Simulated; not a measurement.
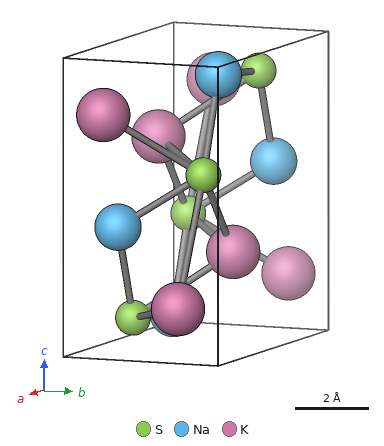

We look at a ball-and-stick model of the crystal slightly off an axis. The simulation cell is drawn as a box.

Computational set-up: unnamed code, DFT, PAW plane waves, r2SCAN, plane-wave cutoff 500 eV, k-point mesh 3×6×3, Fermi-Dirac smearing of 0.1 eV, no spin polarisation.

Q: Predict the Bader charges.

A: K +0.78 e; Na +0.83 e; S -1.60 e.

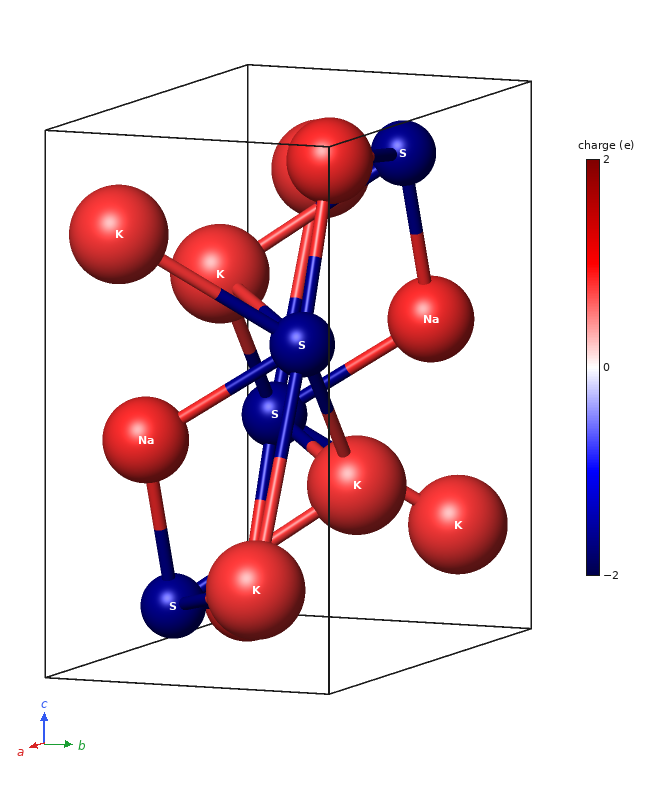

The atoms coloured by those charges.

The structure comes from a generated cell, made by putting these elements into a known structure type (the compound may or may not exist in this form). The geometry was optimised with the program, DFT, PAW plane waves, r2SCAN.

Time and hardware: the run behind this (12 atoms in its input) needed 3.4 min on 2 threads (processor not recorded). The program was a development build.
